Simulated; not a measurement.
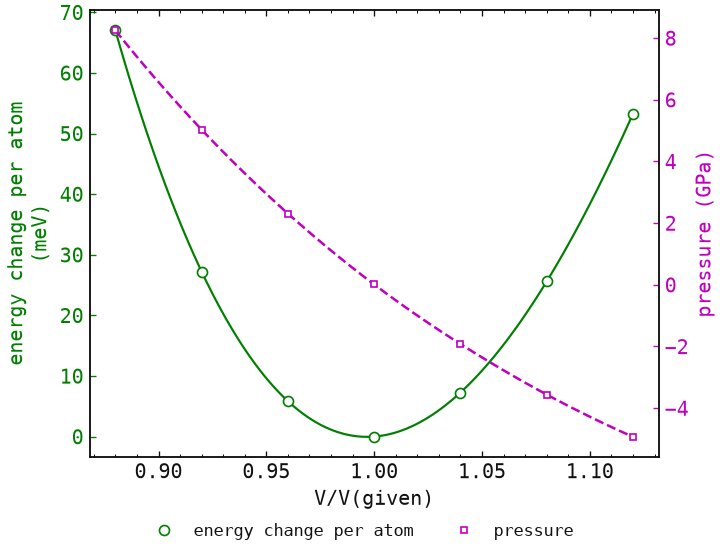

The figure shows the energy change per atom and pressure against V/V(given) for Sc, space group Im-3m (No. 229).

The given structure:
```
CELL_PARAMETERS angstrom
-1.84052 1.84052 1.84052
1.84052 -1.84052 1.84052
1.84052 1.84052 -1.84052
ATOMIC_POSITIONS crystal
Sc 0.00000 0.00000 0.00000
```

Method: plane-wave DFT, scalar-relativistic PAW made under PBE with cores redone for the functional, no dispersion; the given relaxed cell is scaled uniformly, energy at zero smearing counts from the unscaled cell, pressure at the given Fermi-Dirac smearing is positive in compression. Level: PBE, no spin polarisation.

```
       setting     value
   wave cutoff    420 eV
smearing width    0.1 eV
        k mesh  14×14×14
```

V(given) is 24.94 Å³/atom.

Question: What equilibrium volume and bulk modulus follow from the curve?

Answer: A third-order Birch–Murnaghan fit gives V0 = 24.86 Å³/atom, B0 = 53 GPa and B′ = 3.2.

Question: What does the pressure do across the range?

Answer: It falls from 8.25 GPa at V/V(given) 0.88 to −4.93 GPa at 1.12, and changes sign near 1.00.

The computed values:

```tsv
V/V(given)	energy change per atom (meV)	pressure (GPa)
0.88	67.02	8.25
0.92	27.23	5.03
0.96	5.84	2.31
1.00	0.00	0.01
1.04	7.28	-1.92
1.08	25.62	-3.56
1.12	53.27	-4.93
```

Cost: 7 timed runs behind this (PBE equation of state) took 1.6 to 3 s of wall time each (median 2.4 s), on one thread (processor not recorded). The program was a development build.
